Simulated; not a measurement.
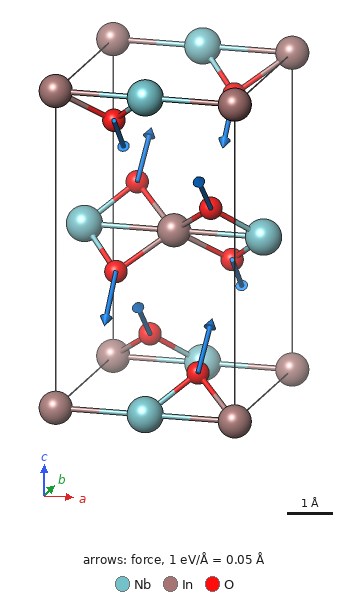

Starting geometry of solid NbInO4 (built on the BPS4-23 type type) with the computed forces as blue arrows. A ball-and-stick model of the conventional cell (2 times the calculation's cell), seen slightly off an axis. Lengths and directions refer to the drawn axes.

All numbers below come from an electronic-structure code, DFT, PBEsol, plane waves, PAW.

Input
```yaml
crystal:
  lattice:
    - [-2.11526201, 2.33959021, 3.72449013]
    - [2.11526201, -2.33959021, 3.72449013]
    - [2.11526201, 2.33959021, -3.72449013]
  atoms:
    - { symbol: Nb, position: [0.0, 0.5, 0.5] }
    - { symbol: In, position: [0.0, 0.0, 0.0] }
    - { symbol: O, position: [0.7031169, 0.62369338, 0.54939758] }
    - { symbol: O, position: [0.2968831, 0.84628068, 0.92057648] }
    - { symbol: O, position: [0.9257042, 0.37630662, 0.07942352] }
    - { symbol: O, position: [0.0742958, 0.15371932, 0.45060242] }
kpoints:
  mp_grid: { grid: [6, 6, 6] }
hamiltonian:
  xc: pbesol
scf:
  occupations: { method: fermi_dirac, width: 0.03 }
relax:
  f_tol: 0.01
  cell: {}
  max_steps: 120
```

Run as
```bash
dft run input.yaml --threads 2 --pin off --max-ram 2211MiB --backend cpu --events-out ev --progress --plain --runs-dir out
```

**What follows when this structure is relaxed?**

It isn't relaxed: the largest force vector, on O atoms, is 29.25 eV/Å. The final displacements follow the starting forces only in part (cosine between the two patterns 0.71). The energy falls by 28.793 eV per cell of the calculation in 20 accepted moves (26 points after the start). The largest force component goes from 21 to 0.00046 eV/Å. Pressure: 219.31 GPa at the start and 0.00 GPa at the end. The line search rejected the trial steps at points 13, 19 of the run, counted from 0. At 4 points the geometry stayed and the basis and grid were re-selected for the new cell (energy shift of 0.764 eV per cell of the calculation at most each time). The largest moves relative to the cell, 0.45 Å, are those of O3, O4, O5 and O6. O5 goes along [1 0 3]. Nb and In stay in place. Cell: a 4.231 → 5.693 Å (+34.6 %), b 4.679 → 5.250 Å (+12.2 %), c 7.449 → 5.253 Å (−29.5 %). Volume +6.5 %. Some distances before and after: In2–O3 3.397 → 2.573 Å, Nb1–In2 2.115 → 2.846 Å, In2–O3 (another image) 1.643 → 2.188 Å, Nb1–O3 1.559 → 1.867 Å. Bond angles that change, for instance: O3–In2–O4 93.9° → 82.0°, O3–In2–O5 116.2° → 124.7°, Nb1–O5–In2 82.7° → 88.8°. The space group (tolerance 0.01 Å) goes from I222 (No. 23) to I-42m (No. 121). Cost: 2.4 min on 2 threads of Arm Neoverse V1, with other jobs on the host, peak memory 0.39 GiB.
